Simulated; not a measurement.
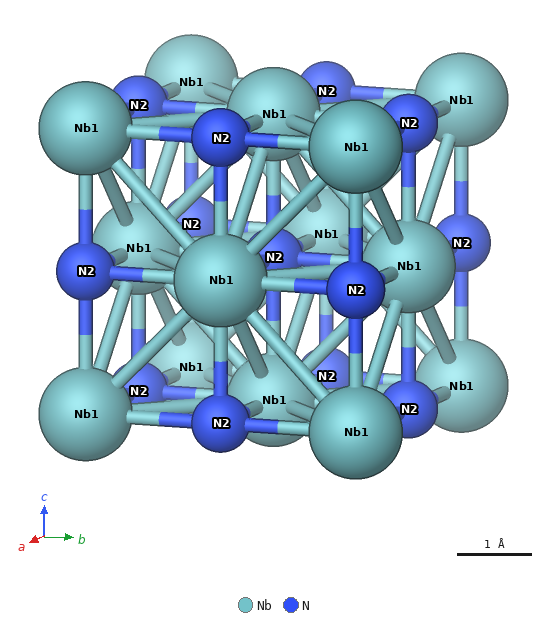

**Figure 1.** The structure (ball-and-stick view of the cell 4 times as large as that of the calculation, set on its symmetry axes, seen slightly off an axis; atoms are numbered from 1 in the order of the input). Near neighbours in the crystal (not all of them lie inside the picture): Nb has 6 N at 1.98 Å and 12 Nb at 2.80 Å; N has 6 Nb at 1.98 Å.

**Two runs on NbN**

System: NbN (2 atoms in the cell).
Method of run A: DFT, PBE, all-electron PAW with datasets made for the crystal, scalar-relativistic, no spin polarisation.

Its volume is 0.72 times that of the source entry. Text and figures count atoms from 1; the logs count them from 0 in places.

Input, run A:
```yaml
crystal:
  lattice:
    - [0.0, 1.9815721904, 1.9815721904]
    - [1.9815721904, 0.0, 1.9815721904]
    - [1.9815721904, 1.9815721904, 0.0]
  atoms:
    - { symbol: Nb, position: [0.0, 0.0, 0.0] }
    - { symbol: "N", position: [0.5, 0.5, 0.5] }
kpoints:
  mp_grid: { grid: [15, 15, 15] }
scf:
  occupations: { method: fermi_dirac, width: 0.1 }
hamiltonian:
  xc: pbe
  pseudopotentials: { kind: all_electron, datasets: crystal }
output:
  forces: true
  stress: true
  eigenvalues: true
```

Command:
```bash
dft run input.yaml --threads 1 --pin off --max-ram 2048MiB --backend cpu --events-out ev --progress --plain --runs-dir out
```

Hardware: 1 thread of Arm Neoverse V2, 24 GiB of memory available, shared host.

Output, shortened to warnings, some set-up lines, iterations and results (run A):
```
Basis set: ecut = 460 eV, 339 PW (Γ), exchange–correlation on 40×40×40 points (8 copies of the dense FFT grid, shifted against one another)
Symmetry: 48 space group operations
k-points: 120 of 3375
Initial density: superposition of atomic densities (neutral atoms: chi_scale 0, normalization atom)
[...]
SCF iter   1: F=—  HF=-105438.213948 eV  |F-HF|=—  |Δ(HF+E_count)|=         —  Δρ=2.82e-1  dr2=1.22e1  ethr=6.88e-2  ⟨swp⟩=2.0  Hψ=9815  notcnv=0
SCF iter   2: F=—  HF=-105435.164099 eV  |F-HF|=—  |Δ(HF+E_count)|=    3.05e0  Δρ=8.06e-2  dr2=1.05e0  ethr=5.90e-3  ⟨swp⟩=2.3  Hψ=7246  notcnv=0  defer=19
SCF iter   3: F=—  HF=-105434.918301 eV  |F-HF|=—  |Δ(HF+E_count)|=   2.46e-1  Δρ=4.17e-2  dr2=1.42e-1  ethr=5.85e-3  ⟨swp⟩=3.3  Hψ=4583  notcnv=0  defer=7
SCF iter   4: F=—  HF=-105434.911410 eV  |F-HF|=—  |Δ(HF+E_count)|=   6.89e-3  Δρ=1.36e-2  dr2=3.17e-2  ethr=7.90e-4  ⟨swp⟩=3.1  Hψ=4006  notcnv=0  defer=1
SCF iter   5: F=—  HF=-105434.901964 eV  |F-HF|=—  |Δ(HF+E_count)|=   9.45e-3  Δρ=4.52e-3  dr2=3.62e-3  ethr=1.76e-4  ⟨swp⟩=2.2  Hψ=4334  notcnv=0  defer=20
SCF iter   6: F=—  HF=-105434.901612 eV  |F-HF|=—  |Δ(HF+E_count)|=   3.52e-4  Δρ=6.21e-4  dr2=3.07e-5  ethr=2.01e-5  ⟨swp⟩=2.6  Hψ=4679  notcnv=0  defer=2
SCF iter   7: F=—  HF=-105434.901603 eV  |F-HF|=—  |Δ(HF+E_count)|=   8.48e-6  Δρ=1.14e-4  dr2=1.04e-6  ethr=1.71e-7  ⟨swp⟩=3.0  Hψ=3227  notcnv=0
SCF iter   8: F=-105434.901603 eV  HF=-105434.901603 eV  |F-HF|=8.32e-9  |Δ(HF+E_count)|=   8.25e-8  Δρ=1.43e-5  dr2=1.39e-8  ethr=5.78e-9  ⟨swp⟩=2.5  Hψ=3078  notcnv=0
SCF 1 converged in 8 iterations: F = -105434.901603 eV  dr2 = 1.39e-8
  Residual-converged pass: ⟨swp⟩=3.6  Hψ=4046  notcnv=0  max |occ|·‖R‖ = 5.2e-6 eV (tolerance 5.3e-6 eV)  dr2=1.30e-8  dr2_onsite=9.26e-9  max |Δocc| = 4.9e-9
SCF converged after 8 iterations
Free energy (F): -105434.901603 eV
Harris-Foulkes:  -105434.901603 eV  (|F-HF|=8.32e-9)
Internal energy: -105434.883727 eV  (E = F + TS)
E sigma→0 (E₀):  -105434.892665 eV
Entropy (-TS):   -0.017876 eV (-8.938 meV/atom)
Past the cutoff: the bands carry plane waves up to 1.75 times it, of which those up to 1.5 times it add -0.000211 eV an atom, each by itself; the spheres take 0.000090 eV an atom off the energy for waves past 1.75 times it
By the cutoff:   a pressure is off by up to 0.006 GPa (1.2 times the spheres' own share and the shells' term, over an atom's volume, and 0.004 GPa: a bound that held against runs at twice the plane waves)
Past the cutoffs: a stress includes 0.0022 GPa for waves and charges beyond them, in addition to the slope of what the spheres take
In the spheres:  the bands' charges fall short by 2.7e-7 e at most (sound up to 1e-3)
Fermi energy:    31.066968 eV
--- Per-component energies (eV) ---
  E_band       = 165.983756
  E_kinetic    = 581.045754
  E_local      = -296.456860  (includes V_loc(G=0)·N_el)
  E_nonlocal   = -48.096901
  E_hartree    = 179.733067
  E_xc         = -242.228322
  E_vxc        = -315.539552  (∫ρ·V_xc dr)
  E_paw        = -105798.206787  (= ΣΔE_a)
  E_vpaw       = -2177.009397  (= ΣTr[D̂ρ^β])
  E_ewald      = -1873.245543
  E_smearing   = -0.017876  (= −TS)
  E_closure    = 2062.571864  (closes the sum)
  Σ components = -105434.901603   (vs F -105434.901603, Δ=0.00e0)
  The terms above E_closure are by the made datasets' own strengths, without shells solved beside the bands.
--- Forces (eV/Å), atoms counted from 1 ---
  atom   1  Nb    -0.00000000     0.00000000     0.00000000
  atom   2  N      0.00000000    -0.00000000    -0.00000000
  max |Σ_I F_I| component: 7.49e-30 eV/Å
--- Stress (GPa, compression-positive) ---
      205.139977       0.000000      -0.000000
        0.000000     205.139977      -0.000000
        0.000000      -0.000000     205.139977
  P = ⅓ Tr σ = 205.1400 GPa (2051.400 kbar)
```

Run B used a changed input.

The two runs side by side:

| quantity | run A | run B |
| --- | --- | --- |
| outcome | converged | converged |
| free energy per atom (eV) | −52717.4508 | −1049.8821 |
| energy per atom, smearing taken to zero (eV) | −52717.4463 | −1049.8776 |
| pressure (GPa) | 205.14 | 205.43 |
| largest force (eV/Å) | 0.000 | 0.000 |
| SCF iterations | 8 | 7 |
| irreducible k-points | 120 | 120 |
| plane waves at Γ | 339 | 1471 |
| wall time (shared host) | 9.1 s | 9.1 s |

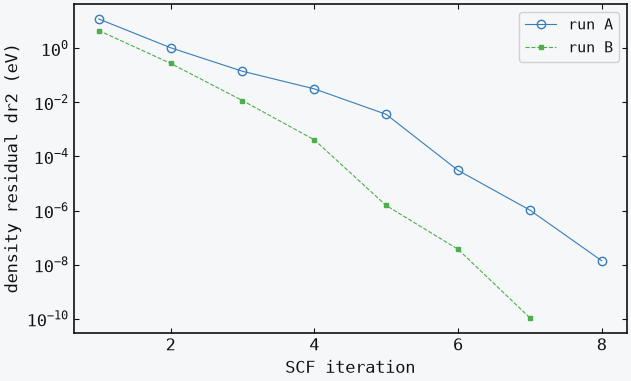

**Figure 2.** Convergence of the two runs: density residual dr2 against the SCF iteration. Run A takes 8 iterations in all, and run B takes 7.

Which change of the input explains these differences?

The change (lines with − go, lines with + come):
```diff
-  pseudopotentials: { kind: all_electron, datasets: crystal }
+  pseudopotentials: { kind: nc }
```

The total energies belong to different models, so their difference says nothing on which is more stable or more accurate. The pressure goes from 205.14 to 205.43 GPa. The SCF takes 7 iterations against 8. The plane waves at Γ go from 339 to 1471. The two runs start from different initial densities, which also moves the count.

Output, shortened to warnings, some set-up lines, iterations and results (run B):
```
Basis set: ecut = 1240 eV, 1471 PW (Γ), exchange–correlation on 72×72×72 points (8 copies of the dense FFT grid, shifted against one another)
Symmetry: 48 space group operations
k-points: 120 of 3375
Initial density: superposition of atomic densities (chi_scale 0.1, normalization cell, long waves kept (reshape's long-wave potential 0.00 eV rms))
[...]
SCF iter   1: F=—  HF=-2101.031959 eV  |F-HF|=—  |Δ(HF+E_count)|=         —  Δρ=1.74e-1  dr2=4.56e0  ethr=3.10e-3  ⟨swp⟩=6.2  Hψ=23870  notcnv=0  defer=7
SCF iter   2: F=—  HF=-2099.825257 eV  |F-HF|=—  |Δ(HF+E_count)|=    1.21e0  Δρ=4.76e-2  dr2=2.78e-1  ethr=3.10e-3  ⟨swp⟩=3.0  Hψ=4780  notcnv=0  defer=251
SCF iter   3: F=—  HF=-2099.764190 eV  |F-HF|=—  |Δ(HF+E_count)|=   6.11e-2  Δρ=1.68e-2  dr2=1.17e-2  ethr=1.54e-3  ⟨swp⟩=2.8  Hψ=3126  notcnv=0  defer=250
SCF iter   4: F=—  HF=-2099.764249 eV  |F-HF|=—  |Δ(HF+E_count)|=   5.91e-5  Δρ=1.77e-3  dr2=4.14e-4  ethr=6.48e-5  ⟨swp⟩=1.4  Hψ=2139  notcnv=0  defer=250
SCF iter   5: F=—  HF=-2099.764187 eV  |F-HF|=—  |Δ(HF+E_count)|=   6.14e-5  Δρ=2.68e-4  dr2=1.54e-6  ethr=2.30e-6  ⟨swp⟩=2.8  Hψ=2926  notcnv=0  defer=250
SCF iter   6: F=—  HF=-2099.764184 eV  |F-HF|=—  |Δ(HF+E_count)|=   3.88e-6  Δρ=2.28e-5  dr2=3.71e-8  ethr=5.56e-10  ⟨swp⟩=13.6  Hψ=13883  notcnv=0
SCF iter   7: F=-2099.764183 eV  HF=-2099.764183 eV  |F-HF|=3.77e-11  |Δ(HF+E_count)|=   8.78e-9  Δρ=1.58e-6  dr2=1.08e-10  ethr=2.06e-10  ⟨swp⟩=3.0  Hψ=6513  notcnv=0
SCF 1 converged in 7 iterations: F = -2099.764183 eV  dr2 = 1.08e-10
SCF converged after 7 iterations
Free energy (F): -2099.764183 eV
Harris-Foulkes:  -2099.764183 eV  (|F-HF|=3.77e-11)
Internal energy: -2099.746297 eV  (E = F + TS)
E sigma→0 (E₀):  -2099.755240 eV
Entropy (-TS):   -0.017886 eV (-8.943 meV/atom)
Fermi energy:    28.742030 eV
--- Per-component energies (eV) ---
  E_band       = 124.213315
  E_kinetic    = 732.700306
  E_local      = -741.656715  (includes V_loc(G=0)·N_el)
  E_nonlocal   = 196.997596
  E_hartree    = 154.064347
  E_xc         = -568.606289
  E_vxc        = -371.956745  (∫ρ·V_xc dr)
  E_ewald      = -1873.245543
  E_smearing   = -0.017886  (= −TS)
  E_closure    = 0.000000  (closes the sum)
  Σ components = -2099.764183   (vs F -2099.764183, Δ=0.00e0)
--- Forces (eV/Å), atoms counted from 1 ---
  atom   1  Nb    -0.00000000     0.00000000     0.00000000
  atom   2  N      0.00000000    -0.00000000     0.00000000
  max |Σ_I F_I| component: 2.58e-29 eV/Å
--- Stress (GPa, compression-positive) ---
      205.429432      -0.000000       0.000000
       -0.000000     205.429432       0.000000
        0.000000       0.000000     205.429432
  P = ⅓ Tr σ = 205.4294 GPa (2054.294 kbar)
```

For both runs: The cell is under a pressure of 205 GPa at this level, so it is not at its volume of zero pressure.
